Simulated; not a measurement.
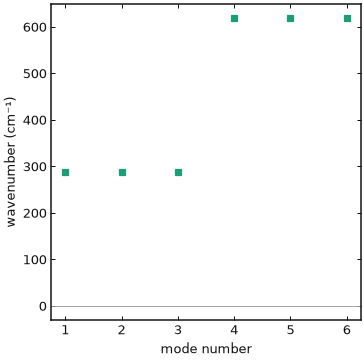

The figure shows the zone-centre optical phonon frequencies (the three acoustic modes are left out) for SiO₂, space group Fm-3m (No. 225) (cell built by us, not taken from a database).

Starting cell:
```xyz
3
Lattice="0.0000 2.2540 2.2540 2.2540 0.0000 2.2540 2.2540 2.2540 0.0000" Properties=species:S:1:pos:R:3 pbc="T T T"
Si    0.0000    0.0000    0.0000
O     1.1270    1.1270    1.1270
O     3.3810    3.3810    3.3810
```

Computed with an electronic-structure code: harmonic phonon frequencies at the zone centre with atoms at rest in the given cell, without the long-range term of polar modes, the three translations left out, imaginary frequencies are negative; plane waves with PAW datasets, Γ-centred k mesh. Level: LDA, no spin polarisation.

```
      setting            value
  wave cutoff           420 eV
       k mesh         10×10×10
  occupations            fixed
     pressure            0 GPa
phonon method  linear response
```

Q: Is the structure dynamically stable by these modes?

A: No frequency is imaginary, so the structure is stable to these displacements (zone-boundary modes weren't tested here).

Q: Where does the highest mode lie?

A: The highest mode lies at 618.9 cm⁻¹ (without the field of polar modes).

Q: List the optical modes with their degeneracies.

A: 288.7 (×3), 618.9 (×3) cm⁻¹.

Run time: the LDA phonon run behind this took 1.7 min on one thread (processor not recorded). Command: `dft run input.yaml --threads 1 --pin off --max-ram 1228MiB --backend cpu --events-out ev --progress --plain --runs-dir out`. The program was a development build.
